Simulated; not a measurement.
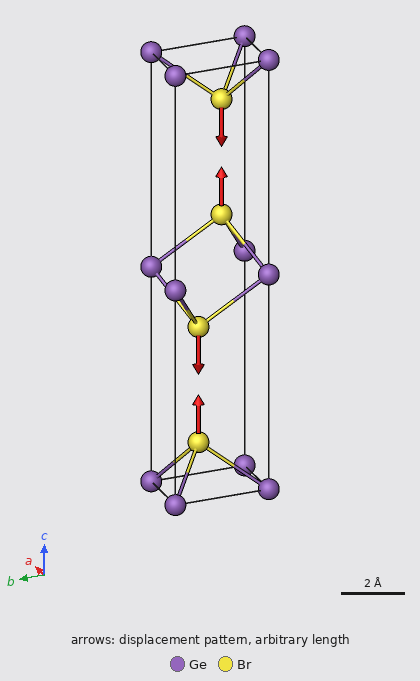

Lattice vibrations of a crystal of GeBr2 (a generated structure), space group P6₃/mmc (No. 194), at the zone centre. The optical levels lie at 10i (×2), 34, 62 (×2), 64 (×2), 100 (×2), 101 (×2), 128, 133, 200, 213 cm⁻¹. One mode is drawn. The red arrows give the relative displacements of the atoms. The picture is a ball-and-stick view of the cell of the calculation, seen from a free direction.

Level of theory: DFT PBE+D3(BJ), scalar-relativistic, plane waves, PAW. Settings: plane-wave cutoff 420 eV; k-point mesh 12 × 12 × 2; occupations fixed; no spin polarisation.

Frequencies are those without the non-analytic (LO–TO) term.

**Which of these frequencies is the drawn mode's?**

The level at 133 cm⁻¹. This is the A₁g mode, optical level 8 of 10, counted from below, Raman-active by symmetry. The Ge atoms stay at rest; all motion is along c; atoms of one kind move against one another, with no net shift of their sublattice.

The PBE+D3(BJ) phonon run behind this took 4.4 min on 4 threads of Arm Neoverse V1, with a peak memory of 2.7 GiB. Launch command: `dft run input.yaml --threads 4 --pin off --max-ram 8192MiB --backend cpu --events-out ev --progress --plain --runs-dir out`. The host was shared, and the program was a development build.
